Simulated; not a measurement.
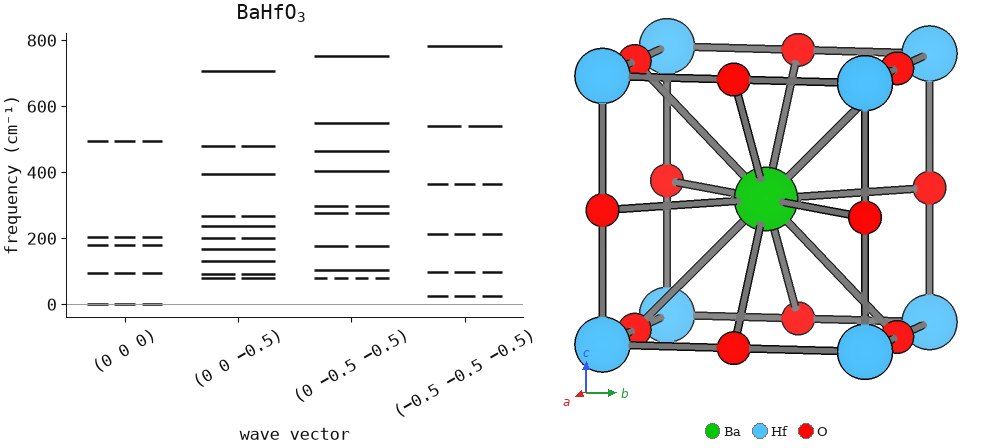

The figure shows the phonon frequencies at several wave vectors (in fractions of the reciprocal vectors of the given cell) for BaHfO₃, space group Pm-3m (No. 221) (cell built by us, not taken from a database). Imaginary frequencies are drawn as negative. The cell is drawn beside the plot.

Structure:
```yaml
crystal:
  lattice:
    - [4.20616, 0.00000, 0.00000]
    - [0.00000, 4.20616, 0.00000]
    - [0.00000, 0.00000, 4.20616]
  atoms:
    - { symbol: Ba, position: [0.50000, 0.50000, 0.50000] }
    - { symbol: Hf, position: [0.00000, 0.00000, 0.00000] }
    - { symbol: O, position: [0.00000, 0.50000, 0.00000] }
    - { symbol: O, position: [0.00000, 0.00000, 0.50000] }
    - { symbol: O, position: [0.50000, 0.00000, 0.00000] }
```

Method: harmonic phonon frequencies at the irreducible points of a q mesh with atoms at rest in the given cell, q in fractions of the reciprocal cell vectors, no long-range term at q = 0, imaginary frequencies are negative, the first points where there are many; plane waves with PAW datasets. Level: PBE, no spin polarisation.

| setting | value |
| --- | --- |
| wave cutoff | 420 eV |
| k mesh | 6×6×6 |
| occupations | fixed |
| pressure | 0 GPa |
| phonon method | linear response |
| q mesh | 2×2×2 |

What do the frequencies say about stability?

No frequency is imaginary, so the structure is stable to these displacements at the wave vectors computed.

Where does the highest mode lie?

The highest mode among the wave vectors computed lies at 782.8 cm⁻¹, at (−0.5 −0.5 −0.5) (at the zone centre itself the field of polar modes is left out).

The PBE phonon run behind this took 9.9 min on one thread of Arm Neoverse V1, with a peak memory of 1.2 GiB. Launch command: `dft run input.yaml --threads 1 --pin off --max-ram 2560MiB --backend cpu --events-out ev --progress --plain --runs-dir out`. The host was shared, so the time is rough. The program was a development build.
